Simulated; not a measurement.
**GdNi: geometry relaxation (part 2 of 2)**

The same run, continued: GdNi (Cmcm, 4 atoms in the cell); DFT LDA+U, scalar-relativistic, plane waves, PAW, Ueff = 6 eV on Gd f, spin-polarised; cutoff 420 eV, 8×8×8 k-mesh, Gaussian smearing of 0.05 eV, collinear spins. It belongs to a series of runs on one base structure; here: volume 19.758 Å³/atom.

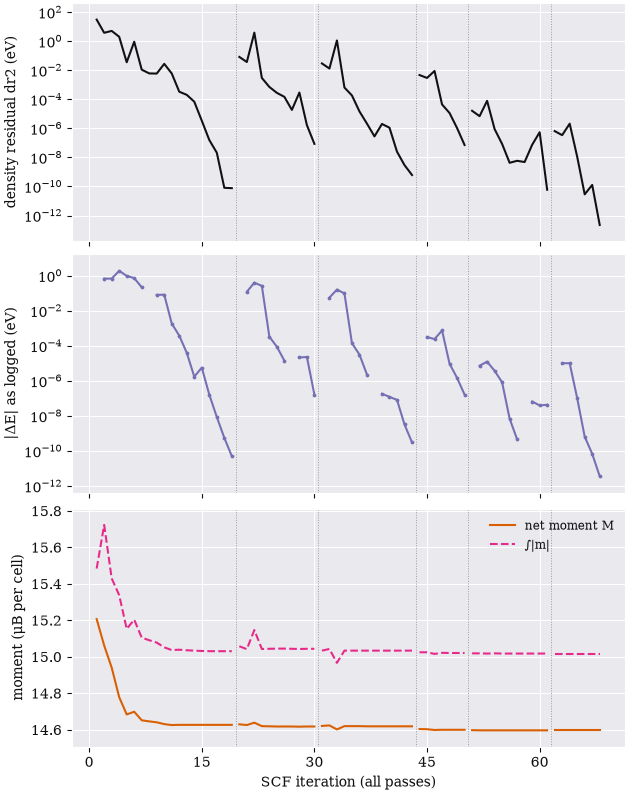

Fig. 1: Convergence of the self-consistent field: density residual dr2, size of the energy change and magnetic moment against the SCF iteration. The dotted lines part the SCF passes of the relaxation: geometry steps, rejected trials and re-solves on a re-selected basis. The 6 passes take 7 to 19 iterations each, 68 in all. The net moment goes from 15.2 to 14.6 μB per cell.

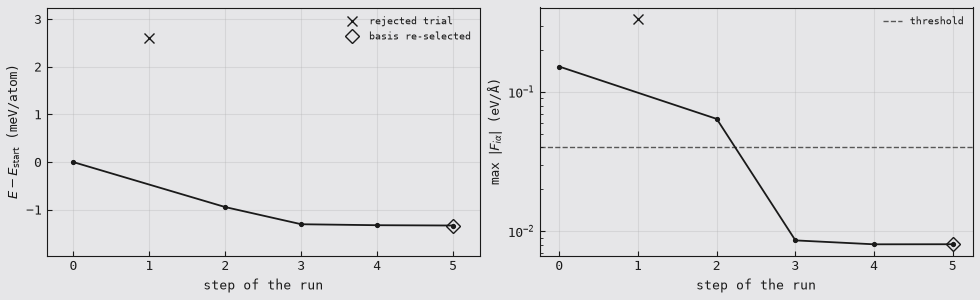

Fig. 2: Progress of the relaxation, step by step (the first geometry is step 0 here and step 1 in the log).

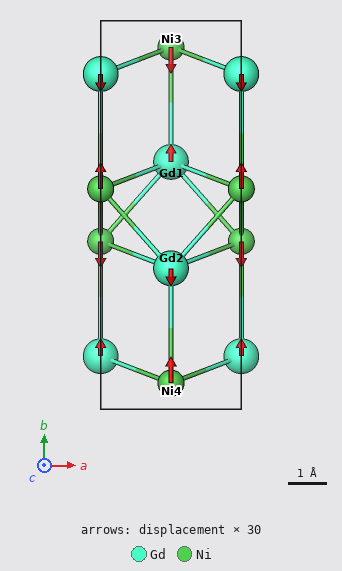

Fig. 3: The starting structure with the displacements (without the part carried along by the change of the cell) as red arrows, magnified 30 times (ball-and-stick view of the cell 2 times as large as that of the calculation, set on its symmetry axes, along the c axis). The largest moves relative to the cell, 0.024 Å, are those of Ni3 and Ni4. By element the largest moves are Ni 0.024 Å, Gd 0.016 Å. The drawn cell changes at constant volume: a 3.725 → 3.731 Å (+0.2 %), b 10.293 → 10.217 Å (−0.7 %), c 4.122 → 4.147 Å (+0.6 %). Among the contacts that change: Gd1–Ni3 3.043 → 2.980 Å, Ni3–Ni4 2.486 → 2.517 Å, Gd1–Ni4 2.868 → 2.876 Å. The space group stays Cmcm (No. 63). The energy falls by 1.3 meV per atom in 4 geometry steps. Largest force component: 0.15 eV/Å at the start, 0.0081 eV/Å at the end. Pressure: −2.92 GPa at the start and −3.46 GPa at the end. The line search rejected the trial step at point 1 (counted from 0) and went back. A last SCF at the same geometry on a re-selected plane-wave basis shifts the energy by next to nothing (0.0 meV per atom). (Atoms are counted from 1 in the order of the input.)

```
basis re-selected at this cell: Δ(F+E_penalty+E_count) = -2.506e-5 eV, ΔP = +0.001 GPa vs the last step (what re-selecting the basis moved, of the pressure what is left beyond the Pulay correction that the steps carried, after the strain that the cell walked since its last selection, with what the two solves' SCF thresholds leave and, on support functions, any second-order correction that the steps lacked; it is no measure of the basis error at this ecutwfc). This SCF's stress stands 1.00e-1 GPa from its target on what of the cell is left free (relax.cell.stress_tol is 4.00e-1 GPa) and its largest allowed force component is 8.07e-3 eV/Å (relax.f_tol is 4.00e-2 eV/Å): within both
SCF converged after 7 iterations
Stability not checked: this state was not tested for a lower state beside it, because at the end of the SCF the Hubbard occupations were still held fixed (held_rows; see scf.lower_state_search)
Magnetization: 14.5968 μB (43.2984 up, 28.7016 down)
Absolute magnetization: 15.0179 μB (∫|ρ↑−ρ↓|, with the PAW one-centre terms)
Spin contamination: 0.0568 ħ² per cell (⟨S²⟩ above its minimum at these occupations)
Per-site moments (μB) at R_I (Å): [(7.093626159239774, 1.1675389057807741), (7.093626159239775, 1.1675389057807741), (-0.09220876992401632, 1.038399374879335), (-0.09220876992401539, 1.038399374879335)]
Free energy (F): -29801.652476 eV
Harris-Foulkes:  -29801.652476 eV  (|F-HF|=3.64e-12)
Internal energy: -29801.648835 eV  (E = F + TS)
E sigma→0 (E₀):  -29801.650656 eV
Entropy (-TS):   -0.003641 eV (-0.910 meV/atom)
Fermi energy:    15.081612 eV
--- Per-component energies (eV) ---
  E_band       = -669.057912
  E_kinetic    = 1385.473152
  E_local      = -12374.078053  (includes V_loc(G=0)·N_el)
  E_nonlocal   = 1865.632662
  E_hartree    = 5249.425639
  E_xc         = -634.843271
  E_vxc        = -727.810364  (∫ρ·V_xc dr)
  E_hubbard    = 0.175367  (on-site DFT+U / exact-exchange correction)
  E_vhub       = -41.776018  (the Hubbard potential's part of the band-sum identity)
  E_paw        = -15619.984160  (= ΣΔE_a)
  E_vpaw       = -1275.351409  (= ΣTr[D̂ρ^β])
  E_aug_tail   = 0.000850  (compensation charges beyond the density's cutoff)
  E_ewald      = -9676.877327
  E_core_change = 3.426307  (= ΣΔE_core)
  E_smearing   = -0.003641  (= −TS)
  E_closure    = -0.000000  (closes the sum)
  Σ components = -29801.652476   (vs F -29801.652476, Δ=0.00e0)
  E_U(N_0), held occupations = 0.175362139 eV
--- Specified on-site occupations, and those of the state reported ---
  electrons in the specified blocks: 14.0398 specified, 14.0423 found
  site 0 (l=f) ↓: largest change of an orbital's occupation 0.0004; electrons 0.0235 specified, 0.0252 found; spectral distance 0.0007
  site 1 (l=f) ↓: largest change of an orbital's occupation 0.0004; electrons 0.0235 specified, 0.0252 found; spectral distance 0.0007
  site 0 (l=f) ↑: largest change of an orbital's occupation 0.0001; electrons 6.9964 specified, 6.9959 found; spectral distance 0.0002
  site 1 (l=f) ↑: largest change of an orbital's occupation 0.0001; electrons 6.9964 specified, 6.9959 found; spectral distance 0.0002
--- Forces (eV/Å), atoms counted from 1 ---
  atom   1  Gd     0.00000000    -0.00231128     0.00000000
  atom   2  Gd     0.00000000     0.00231128    -0.00000000
  atom   3  Ni     0.00000000     0.00807038    -0.00000000
  atom   4  Ni     0.00000000    -0.00807038     0.00000000
  max |Σ_I F_I| component: 0.00e0 eV/Å
--- Stress (GPa, compression-positive) ---
       -3.479937       0.000000       0.000000
        0.000000      -3.537251       0.000000
        0.000000       0.000000      -3.358494
  P = ⅓ Tr σ = -3.4586 GPa (-34.586 kbar)
--- Band table (eV; the first three rows and the last of 210) ---
  k-point 0 ↑: bands = ["-87.0149", "-87.0046", "-47.8808", "-47.8675", "-47.8451", "-47.8399", "-47.8350", "-47.8118", "-29.9193", "-29.8457", "-7.6398", "-7.4415", "-7.2195", "-7.1226", "-7.1053", "-7.0749", "7.3023", "7.3216", "7.3254", "7.3322", "7.3382", "7.3390", "7.3565", "7.3639", "7.3747", "7.3831", "7.3867", "7.3910", "7.3975", "7.4062", "8.5737", "11.5587", "12.0244", "12.2782", "12.4175", "12.6882", "13.2016", "13.6086", "13.7068", "13.7166", "13.7929", "13.9597", "15.9113", "15.9219", "16.1722", "16.8376", "17.0701", "17.3208", "18.4207", "18.6769", "19.4485", "19.9313", "20.4329"]
  k-point 1 ↑: bands = ["-87.0145", "-87.0050", "-47.8809", "-47.8684", "-47.8447", "-47.8382", "-47.8353", "-47.8124", "-29.9159", "-29.8480", "-7.6179", "-7.4458", "-7.2154", "-7.1364", "-7.1258", "-7.0956", "7.3067", "7.3076", "7.3213", "7.3364", "7.3371", "7.3479", "7.3579", "7.3623", "7.3674", "7.3863", "7.3871", "7.3994", "7.4015", "7.4033", "8.7695", "11.6256", "11.9468", "12.3590", "12.6606", "12.7246", "13.1355", "13.4933", "13.6801", "13.7389", "13.8257", "13.9916", "15.6362", "15.9408", "16.1902", "16.5965", "16.7680", "17.2269", "18.2280", "19.1730", "19.4478", "19.8366", "20.6340"]
  k-point 2 ↑: bands = ["-87.0134", "-87.0061", "-47.8809", "-47.8710", "-47.8436", "-47.8364", "-47.8338", "-47.8143", "-29.9067", "-29.8547", "-7.5557", "-7.4509", "-7.2158", "-7.2037", "-7.1549", "-7.1352", "7.2922", "7.3064", "7.3267", "7.3321", "7.3345", "7.3480", "7.3645", "7.3646", "7.3742", "7.3817", "7.3867", "7.3873", "7.4152", "7.4170", "9.3276", "11.7049", "11.9601", "12.5574", "12.8330", "13.0532", "13.0565", "13.0629", "13.6178", "13.9461", "13.9821", "14.0129", "15.0017", "15.8339", "15.9289", "16.1989", "16.5377", "16.9063", "18.1690", "19.4120", "19.7913", "19.8905", "21.1189"]
  k-point 104 ↓: bands = ["-87.1381", "-87.1381", "-48.0040", "-48.0040", "-47.9569", "-47.9569", "-47.9498", "-47.9498", "-26.8876", "-26.8876", "-5.5221", "-5.5221", "-4.8992", "-4.8992", "-4.7831", "-4.7831", "11.9717", "11.9717", "12.5781", "12.5781", "12.8270", "12.8270", "12.8767", "12.8767", "13.4894", "13.4894", "13.6580", "13.6580", "14.9482", "14.9482", "17.4443", "17.4443", "17.4550", "17.4550", "18.1828", "18.1828", "18.2852", "18.2852", "18.3452", "18.3452", "18.4822", "18.4822", "18.5104", "18.5104", "18.5659", "18.5659", "18.7336", "18.7336", "19.5801", "19.5801", "19.7651", "19.7651", "21.4664"]
Occupation matrices written to [file]
--- Relaxed structure (5 steps of the walk, 4 accepted, 1 SCFs on fresh bases) ---
  F+E_penalty+E_count = -29801.65247600 eV   max|allowed force component| = 8.070e-3 eV/Å   (the final SCF, on the basis selected at the relaxed cell)
  cell:  # Å, volume = 79.0323 Å³
    - [1.865547539489524, -5.108281813320707, -2.075932826474552e-33]
    - [1.865547539489524, 5.108281813320707, -1.2675331705003636e-33]
    - [-3.7002107604735406e-33, 3.237684415414348e-34, 4.146610371725877]
  atoms:
    - { symbol: Gd, position: [0.8615258343270908, 0.1384741656729091, 0.25] }
    - { symbol: Gd, position: [0.1384741656729091, 0.8615258343270908, 0.7500000000000001] }
    - { symbol: Ni, position: [0.5698724781325415, 0.43012752186745845, 0.25] }
    - { symbol: Ni, position: [0.43012752186745845, 0.5698724781325415, 0.7500000000000001] }
--- Löwdin populations: 4 sites ---
  site symbol       q [e]    m [muB]
     0     Gd     18.0886     7.3884
     1     Gd     18.0886     7.3884
     2     Ni     17.7539    -0.1106
     3     Ni     17.7539    -0.1106
  spilling = 0.004374 (of n_electrons = 72.000000)
```

**File populations.tsv**
```
# site	symbol	l	j	q_up	q_dn
# orbitals = lowdin
# n_electrons = 72.000000
# spilling = 0.004374
# projection_atom_Gd: [Kr 4d10] 4f7 5s2 5p6 5d1 6s2
# projection_atom_Ni: [Ne] 3s2 3p6 3d8 4s2
0	Gd	0_5S	-	0.981488	0.983666
0	Gd	0_6S	-	0.396744	0.359882
0	Gd	1_5P	-	2.987208	2.975345
0	Gd	2_5D	-	1.375929	1.002680
0	Gd	3_4F	-	6.997114	0.028548
1	Gd	0_5S	-	0.981488	0.983666
1	Gd	0_6S	-	0.396744	0.359882
1	Gd	1_5P	-	2.987208	2.975345
1	Gd	2_5D	-	1.375929	1.002680
1	Gd	3_4F	-	6.997114	0.028548
2	Ni	0_3S	-	0.994294	0.994017
2	Ni	0_4S	-	0.418522	0.424593
2	Ni	1_3P	-	2.995978	2.994787
2	Ni	2_3D	-	4.412876	4.518865
3	Ni	0_3S	-	0.994294	0.994017
3	Ni	0_4S	-	0.418522	0.424593
3	Ni	1_3P	-	2.995978	2.994787
3	Ni	2_3D	-	4.412876	4.518865
```

**Trajectory as extended XYZ (Å, eV, eV/Å), 6 frames, from step=1 to step=6**
```
4
Lattice="1.8625 -5.1466 0.0000 1.8625 5.1466 0.0000 0.0000 0.0000 4.1225" Properties=species:S:1:pos:R:3:forces:R:3 step=1 energy=-29801.64716 pressure_GPa=-2.92
Gd    1.8625   -3.7377    1.0306    0.0000   0.1523   0.0000
Gd    1.8625    3.7377    3.0919    0.0000  -0.1523   0.0000
Ni    1.8625   -0.6952    1.0306    0.0000  -0.1058   0.0000
Ni    1.8625    0.6952    3.0919    0.0000   0.1058   0.0000
4
Lattice="1.8570 -5.1426 0.0000 1.8570 5.1426 0.0000 0.0000 0.0000 4.1378" Properties=species:S:1:pos:R:3:forces:R:3 step=2 energy=-29801.63670 pressure_GPa=-3.68 accepted=F
Gd    1.8570   -3.6810    1.0345    0.0000  -0.3360   0.0000
Gd    1.8570    3.6810    3.1034    0.0000   0.3360   0.0000
Ni    1.8570   -0.6948    1.0345    0.0000  -0.0545   0.0000
Ni    1.8570    0.6948    3.1034    0.0000   0.0545   0.0000
4
Lattice="1.8636 -5.1347 0.0000 1.8636 5.1347 0.0000 0.0000 0.0000 4.1297" Properties=species:S:1:pos:R:3:forces:R:3 step=3 energy=-29801.65093 pressure_GPa=-3.25
Gd    1.8636   -3.7118    1.0324    0.0000  -0.0077   0.0000
Gd    1.8636    3.7118    3.0973    0.0000   0.0077   0.0000
Ni    1.8636   -0.6997    1.0324    0.0000  -0.0641   0.0000
Ni    1.8636    0.6997    3.0973    0.0000   0.0641   0.0000
4
Lattice="1.8661 -5.1119 0.0000 1.8661 5.1119 0.0000 0.0000 0.0000 4.1424" Properties=species:S:1:pos:R:3:forces:R:3 step=4 energy=-29801.65237 pressure_GPa=-3.45
Gd    1.8661   -3.6963    1.0356    0.0000  -0.0012   0.0000
Gd    1.8661    3.6963    3.1068    0.0000   0.0012   0.0000
Ni    1.8661   -0.7144    1.0356    0.0000   0.0086   0.0000
Ni    1.8661    0.7144    3.1068    0.0000  -0.0086   0.0000
4
Lattice="1.8655 -5.1083 0.0000 1.8655 5.1083 0.0000 0.0000 0.0000 4.1466" Properties=species:S:1:pos:R:3:forces:R:3 step=5 energy=-29801.65245 pressure_GPa=-3.46
Gd    1.8655   -3.6936    1.0367    0.0000  -0.0023   0.0000
Gd    1.8655    3.6936    3.1100    0.0000   0.0023   0.0000
Ni    1.8655   -0.7139    1.0367    0.0000   0.0081   0.0000
Ni    1.8655    0.7139    3.1100    0.0000  -0.0081   0.0000
4
Lattice="1.8655 -5.1083 0.0000 1.8655 5.1083 0.0000 0.0000 0.0000 4.1466" Properties=species:S:1:pos:R:3:forces:R:3 step=6 energy=-29801.65248 pressure_GPa=-3.46
Gd    1.8655   -3.6936    1.0367    0.0000  -0.0023   0.0000
Gd    1.8655    3.6936    3.1100    0.0000   0.0023   0.0000
Ni    1.8655   -0.7139    1.0367    0.0000   0.0081   0.0000
Ni    1.8655    0.7139    3.1100    0.0000  -0.0081   0.0000
```

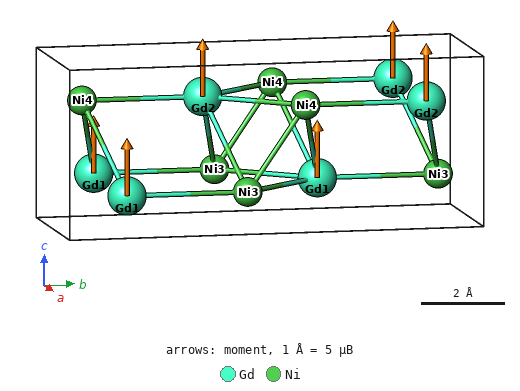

Fig. 4: Magnetic moments of the sites as orange arrows (ball-and-stick view of the cell 2 times as large as that of the calculation, set on its symmetry axes, seen slightly off an axis; atoms are numbered from 1 in the order of the input); small moments hardly show. The run is collinear, so the axis drawn is arbitrary. Site moments: Gd1, Gd2 (7.09 μB); Ni3, Ni4 (−0.09 μB). They are counted near the atoms and needn't add up to the moment of the cell.

This output came from the following input.

**The input**
```yaml
crystal:
  lattice:
    - [1.8625069353, -5.146583873, 0.0]
    - [1.8625069353, 5.146583873, 0.0]
    - [0.0, 0.0, 4.1224694432]
  atoms:
    - { symbol: Gd, position: [0.8631263248, 0.1368736752, 0.25], spin: 7.81 }
    - { symbol: Gd, position: [0.1368736752, 0.8631263248, 0.75], spin: 7.81 }
    - { symbol: Ni, position: [0.5675357798, 0.4324642202, 0.25], spin: -0.11 }
    - { symbol: Ni, position: [0.4324642202, 0.5675357798, 0.75], spin: -0.11 }
basis:
  ecutwfc: 420
  ecutrho_ratio: 4
kpoints:
  mp_grid: { grid: [8, 8, 8] }
hamiltonian:
  xc: lda
  hubbard:
    sites:
      - { species: Gd, l: f, u_eff: 6.0, starting_ns: start.occupation_matrices }
    ns_hold: { iters: 6 }
scf:
  occupations: { method: gaussian, width: 0.05 }
  lower_state_search: "off"
output:
  forces: true
  stress: true
  eigenvalues: true
  populations: true
magnetization:
  spin_polarized: true
relax:
  f_tol: 0.04
  max_steps: 40
  cell: { stress_tol: 0.4, fix: [volume] }
```

Launch command:
```bash
dft run input.yaml --threads 4 --pin off --max-ram 6144MiB --backend cpu --events-out ev --progress --plain --runs-dir out
```

**Summary**

```tsv
quantity	value
outcome	converged
space group (tolerance 0.01 Å)	Cmcm (63)
electrons treated	72
free energy	−29801.6525 eV
Fermi energy	15.082 eV
gap on the k-point mesh	none (metallic)
net moment of the cell	14.60 μB
integrated absolute moment	15.02 μB
pressure	−3.46 GPa
final volume	79.03 Å³
largest force (length of the vector) at the end	0.008 eV/Å
final cell	a = 5.438 Å, b = 5.438 Å, c = 4.147 Å, α = 90.00°, β = 90.00°, γ = 139.88°
hardware	4 threads of AMD EPYC (Zen 3), 16 GiB of memory available, shared host
wall time	85 s (CPU time 5.4 min)
peak memory	1.2 GiB
```

**Remarks**

DFT+U on an f shell has many self-consistent states, and spin–orbit coupling is left out here.
